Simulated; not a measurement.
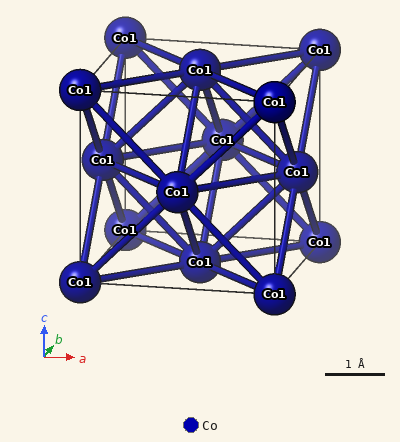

Fig. 1: The input geometry of run A (ball-and-stick view of the cell 4 times as large as that of the calculation, set on its symmetry axes, seen slightly off an axis; atoms are numbered from 1 in the order of the input). Near neighbours in the crystal (not all of them lie inside the picture): Co has 12 Co at 2.40 Å.

## Two runs on Co

System: Co (1 atom in the cell).
Method of run A: DFT, revPBE, plane waves (420 eV) with PAW, scalar-relativistic, spin-polarised.

Text and figures count atoms from 1; the logs count them from 0 in places.

### Input file, run A
```yaml
crystal:
  lattice:
    - [0.0, 1.6985213959, 1.6985213959]
    - [1.6985213959, 0.0, 1.6985213959]
    - [1.6985213959, 1.6985213959, 0.0]
  atoms:
    - { symbol: Co, position: [0.0, 0.0, 0.0], spin: 1.757 }
hamiltonian:
  xc: revpbe
  pseudopotentials:
    kind: paw
    paw:
      Co: "pseudopotentials/Co.paw"
basis:
  ecutwfc: 420
  fft_grid_basis: typed
kpoints:
  mp_grid: { grid: [17, 17, 17], shift: [0, 0, 0] }
magnetization:
  spin_polarized: true
scf:
  occupations: { method: fermi_dirac, width: 0.05 }
  lower_state_search: "off"
output:
  stress: true
```

Hardware: 2 threads of an Arm (aarch64) CPU, shared host.

### Output, shortened to warnings, some set-up lines, iterations and results (run A)
```
Basis set: ecut = 420 eV, 181 PW (Γ)
Symmetry: 48 space group operations
k-points: 165 of 4913
Initial density: superposition of atomic densities (chi_scale 0.1, normalization cell)
[...]
SCF iter   1: F=—  HF=-5129.449899 eV  |F-HF|=—  |Δ(HF+E_count)|=         —  Δρ=4.84e-2 (↑2.26e-2 ↓4.84e-2)  dr2=1.75e-1  dr2_m=5.57e-2  M=1.525 μB ∫|m|=1.553 μB  β_m=0.30  …
SCF iter   2: F=—  HF=-5129.451720 eV  |F-HF|=—  |Δ(HF+E_count)|=   1.82e-3  Δρ=2.24e-2 (↑2.24e-2 ↓1.91e-2)  dr2=3.95e-3  dr2_m=3.66e-2  M=1.523 μB ∫|m|=1.572 μB  β_m=0.30  …
SCF iter   3: F=—  HF=-5129.467733 eV  |F-HF|=—  |Δ(HF+E_count)|=   1.60e-2  Δρ=1.80e-2 (↑1.45e-2 ↓1.80e-2)  dr2=2.29e-3  dr2_m=2.30e-2  M=1.524 μB ∫|m|=1.589 μB  β_m=1.00  …
SCF iter   4: F=—  HF=-5129.482045 eV  |F-HF|=—  |Δ(HF+E_count)|=   1.43e-2  Δρ=7.42e-3 (↑7.42e-3 ↓3.40e-3)  dr2=1.02e-3  dr2_m=2.61e-3  M=1.516 μB ∫|m|=1.625 μB  β_m=1.00  …
SCF iter   5: F=—  HF=-5129.486272 eV  |F-HF|=—  |Δ(HF+E_count)|=   4.23e-3  Δρ=3.79e-3 (↑3.79e-3 ↓1.30e-3)  dr2=4.15e-4  dr2_m=5.48e-4  M=1.520 μB ∫|m|=1.641 μB  β_m=1.00  …
[... 5 lines ...]
SCF iter  11: F=—  HF=-5129.497826 eV  |F-HF|=—  |Δ(HF+E_count)|=   3.19e-4  Δρ=2.71e-3 (↑2.00e-3 ↓2.71e-3)  dr2=1.11e-3  dr2_m=1.34e-5  M=1.559 μB ∫|m|=1.691 μB  β_m=0.58  …
SCF iter  12: F=—  HF=-5129.497564 eV  |F-HF|=—  |Δ(HF+E_count)|=   2.63e-4  Δρ=1.04e-4 (↑9.80e-5 ↓1.04e-4)  dr2=1.99e-8  dr2_m=8.92e-7  M=1.561 μB ∫|m|=1.694 μB  β_m=0.74  …
SCF iter  13: F=-5129.497564 eV  HF=-5129.497564 eV  |F-HF|=3.81e-8  |Δ(HF+E_count)|=   8.94e-7  Δρ=3.02e-5 (↑3.02e-5 ↓2.60e-5)  dr2=4.39e-9  dr2_m=6.84e-8  M=1.561 μB …
SCF iter  14: F=-5129.497565 eV  HF=-5129.497565 eV  |F-HF|=9.28e-11  |Δ(HF+E_count)|=   5.84e-8  Δρ=1.18e-6 (↑6.81e-7 ↓1.18e-6)  dr2=1.19e-11  dr2_m=6.67e-11  M=1.561 μB …
SCF 1 converged in 14 iterations: F = -5129.497565 eV  dr2 = 1.19e-11
SCF converged after 14 iterations
Magnetization: 1.5605 μB (9.2803 up, 7.7197 down)
Absolute magnetization: 1.6940 μB (∫|ρ↑−ρ↓|, with the PAW one-centre terms)
Spin contamination: 0.0218 ħ² per cell (⟨S²⟩ above its minimum at these occupations)
Per-site moments (μB) at R_I (Å): [(1.6220518279932306, 0.9908546975508478)]
Free energy (F): -5129.497565 eV
Harris-Foulkes:  -5129.497565 eV  (|F-HF|=9.28e-11)
Internal energy: -5129.488016 eV  (E = F + TS)
E sigma→0 (E₀):  -5129.492790 eV
Entropy (-TS):   -0.009548 eV (-9.548 meV/atom)
Fermi energy:    21.288863 eV
--- Per-component energies (eV) ---
  E_band       = -204.506190
  E_kinetic    = 457.055946
  E_local      = -2685.616175  (includes V_loc(G=0)·N_el)
  E_nonlocal   = 453.652077
  E_hartree    = 1133.247157
  E_xc         = -160.346263
  E_vxc        = -206.806156  (∫ρ·V_xc dr)
  E_paw        = -1519.138841  (= ΣΔE_a)
  E_vpaw       = -489.286200  (= ΣTr[D̂ρ^β])
  E_aug_tail   = 0.000120  (compensation charges beyond the density's cutoff)
  E_ewald      = -2808.309083
  E_core_change = -0.032954  (= ΣΔE_core)
  E_smearing   = -0.009548  (= −TS)
  E_closure    = -0.000000  (closes the sum)
  Σ components = -5129.497565   (vs F -5129.497565, Δ=0.00e0)
--- Stress (GPa, compression-positive) ---
       33.903622      -0.000000      -0.000000
       -0.000000      33.903622       0.000000
       -0.000000       0.000000      33.903622
  P = ⅓ Tr σ = 33.9036 GPa (339.036 kbar)
```

The input of run B differs as follows (lines with − go, lines with + come):
```diff
-    - [0.0, 1.6985213959, 1.6985213959]
-    - [1.6985213959, 0.0, 1.6985213959]
-    - [1.6985213959, 1.6985213959, 0.0]
+    - [0.0, 1.7238761996, 1.7238761996]
+    - [1.7238761996, 0.0, 1.7238761996]
+    - [1.7238761996, 1.7238761996, 0.0]
```

Predict how the results change.

With the same functional and potentials, run B lies 75.4 meV per atom lower. The net moment of the cell goes from 1.56 to 1.64 μB. The pressure goes from 33.90 to 20.69 GPa. The volume per atom goes from 9.80 to 10.25 Å³. The cell is scaled evenly with the atoms at fixed fractional positions, so −ΔP/Δ ln V estimates the bulk modulus midway between the two volumes: about 300 GPa. The SCF takes 15 iterations against 14.

### Output, shortened to warnings, some set-up lines, iterations and results (run B)
```
Basis set: ecut = 420 eV, 181 PW (Γ)
Symmetry: 48 space group operations
k-points: 165 of 4913
Initial density: superposition of atomic densities (chi_scale 0.1, normalization cell)
[...]
SCF iter   1: F=—  HF=-5129.511413 eV  |F-HF|=—  |Δ(HF+E_count)|=         —  Δρ=5.07e-2 (↑1.69e-2 ↓5.07e-2)  dr2=1.42e-1  dr2_m=7.39e-2  M=1.573 μB ∫|m|=1.602 μB  β_m=0.30  …
SCF iter   2: F=—  HF=-5129.522453 eV  |F-HF|=—  |Δ(HF+E_count)|=   1.10e-2  Δρ=2.51e-2 (↑2.51e-2 ↓2.19e-2)  dr2=3.81e-3  dr2_m=5.00e-2  M=1.572 μB ∫|m|=1.623 μB  β_m=0.30  …
SCF iter   3: F=—  HF=-5129.539940 eV  |F-HF|=—  |Δ(HF+E_count)|=   1.75e-2  Δρ=2.15e-2 (↑1.70e-2 ↓2.15e-2)  dr2=2.42e-3  dr2_m=3.41e-2  M=1.579 μB ∫|m|=1.647 μB  β_m=1.00  …
SCF iter   4: F=—  HF=-5129.550516 eV  |F-HF|=—  |Δ(HF+E_count)|=   1.06e-2  Δρ=8.02e-3 (↑8.02e-3 ↓3.74e-3)  dr2=1.20e-3  dr2_m=3.22e-3  M=1.573 μB ∫|m|=1.687 μB  β_m=1.00  …
SCF iter   5: F=—  HF=-5129.556824 eV  |F-HF|=—  |Δ(HF+E_count)|=   6.31e-3  Δρ=4.45e-3 (↑4.45e-3 ↓2.27e-3)  dr2=3.44e-4  dr2_m=1.02e-3  M=1.581 μB ∫|m|=1.709 μB  β_m=1.00  …
[... 6 lines ...]
SCF iter  12: F=—  HF=-5129.573294 eV  |F-HF|=—  |Δ(HF+E_count)|=   3.73e-4  Δρ=2.65e-3 (↑2.65e-3 ↓2.34e-3)  dr2=1.32e-3  dr2_m=2.82e-6  M=1.639 μB ∫|m|=1.779 μB  β_m=0.53  …
SCF iter  13: F=—  HF=-5129.572987 eV  |F-HF|=—  |Δ(HF+E_count)|=   3.07e-4  Δρ=9.38e-5 (↑6.72e-5 ↓9.38e-5)  dr2=3.77e-8  dr2_m=5.63e-7  M=1.640 μB ∫|m|=1.780 μB  β_m=0.77  …
SCF iter  14: F=-5129.572988 eV  HF=-5129.572988 eV  |F-HF|=5.50e-8  |Δ(HF+E_count)|=   4.71e-7  Δρ=2.97e-5 (↑1.54e-5 ↓2.97e-5)  dr2=6.18e-9  dr2_m=4.23e-8  M=1.640 μB …
SCF iter  15: F=-5129.572988 eV  HF=-5129.572988 eV  |F-HF|=1.96e-9  |Δ(HF+E_count)|=   7.84e-8  Δρ=5.53e-6 (↑2.17e-6 ↓5.53e-6)  dr2=3.23e-10  dr2_m=1.12e-9  M=1.640 μB …
SCF 1 converged in 15 iterations: F = -5129.572988 eV  dr2 = 3.23e-10
SCF converged after 15 iterations
Magnetization: 1.6400 μB (9.3200 up, 7.6800 down)
Absolute magnetization: 1.7810 μB (∫|ρ↑−ρ↓|, with the PAW one-centre terms)
Spin contamination: 0.0248 ħ² per cell (⟨S²⟩ above its minimum at these occupations)
Per-site moments (μB) at R_I (Å): [(1.7049058439276794, 1.0056457542971848)]
Free energy (F): -5129.572988 eV
Harris-Foulkes:  -5129.572988 eV  (|F-HF|=1.96e-9)
Internal energy: -5129.563711 eV  (E = F + TS)
E sigma→0 (E₀):  -5129.568350 eV
Entropy (-TS):   -0.009276 eV (-9.276 meV/atom)
Fermi energy:    20.224669 eV
--- Per-component energies (eV) ---
  E_band       = -221.796598
  E_kinetic    = 455.415258
  E_local      = -2749.643920  (includes V_loc(G=0)·N_el)
  E_nonlocal   = 453.576871
  E_hartree    = 1156.822095
  E_xc         = -159.825147
  E_vxc        = -206.083148  (∫ρ·V_xc dr)
  E_paw        = -1518.871566  (= ΣΔE_a)
  E_vpaw       = -488.705642  (= ΣTr[D̂ρ^β])
  E_aug_tail   = 0.000072  (compensation charges beyond the density's cutoff)
  E_ewald      = -2767.004420
  E_core_change = -0.032954  (= ΣΔE_core)
  E_smearing   = -0.009276  (= −TS)
  E_closure    = 0.000000  (closes the sum)
  Σ components = -5129.572988   (vs F -5129.572988, Δ=0.00e0)
--- Stress (GPa, compression-positive) ---
       20.689843       0.000000       0.000000
        0.000000      20.689843       0.000000
       -0.000000      -0.000000      20.689843
  P = ⅓ Tr σ = 20.6898 GPa (206.898 kbar)
```

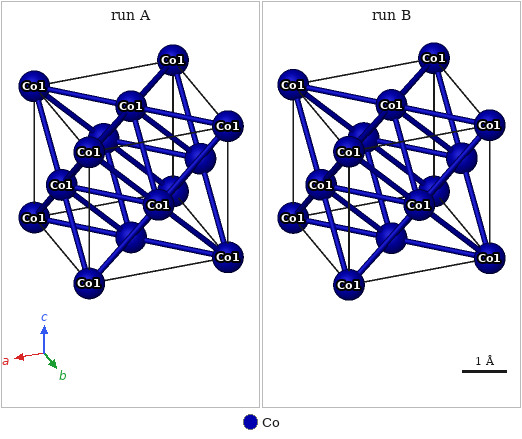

Fig. 2: The two input geometries at one scale (ball-and-stick view of the cell 4 times as large as that of the calculation, set on its symmetry axes, seen at an oblique angle). No atom moves by more than 0.005 Å relative to the cell. The volume changes by +4.5 %, with a = b = c 3.397 → 3.448 Å (+1.5 %). Among the contacts that change: Co1–Co1 2.402 → 2.438 Å.

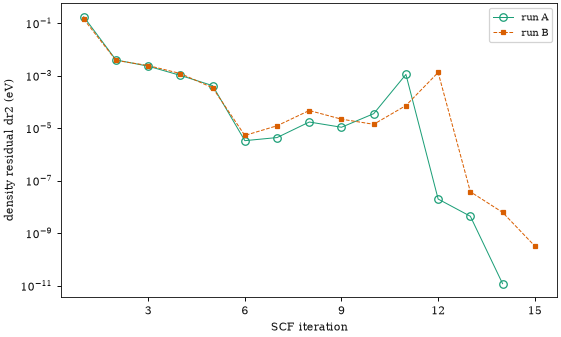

Fig. 3: Convergence of the two runs: density residual dr2 against the SCF iteration. Run A takes 14 iterations in all, and run B takes 15.

### The two runs side by side

```tsv
quantity	run A	run B
outcome	converged	converged
free energy per atom (eV)	−5129.4976	−5129.5730
energy per atom, smearing taken to zero (eV)	−5129.4928	−5129.5683
net moment of the cell (μB)	1.56	1.64
absolute moment of the cell (μB)	1.69	1.78
pressure (GPa)	33.90	20.69
volume per atom (Å³)	9.80	10.25
SCF iterations	14	15
irreducible k-points	165	165
plane waves at Γ	181	181
wall time (shared host)	3.6 s	3.7 s
```

For run A: The cell is under a pressure of 34 GPa at this level, so it is not at its equilibrium volume. For run B: The cell is under a pressure of 21 GPa at this level, so it is not at its equilibrium volume.
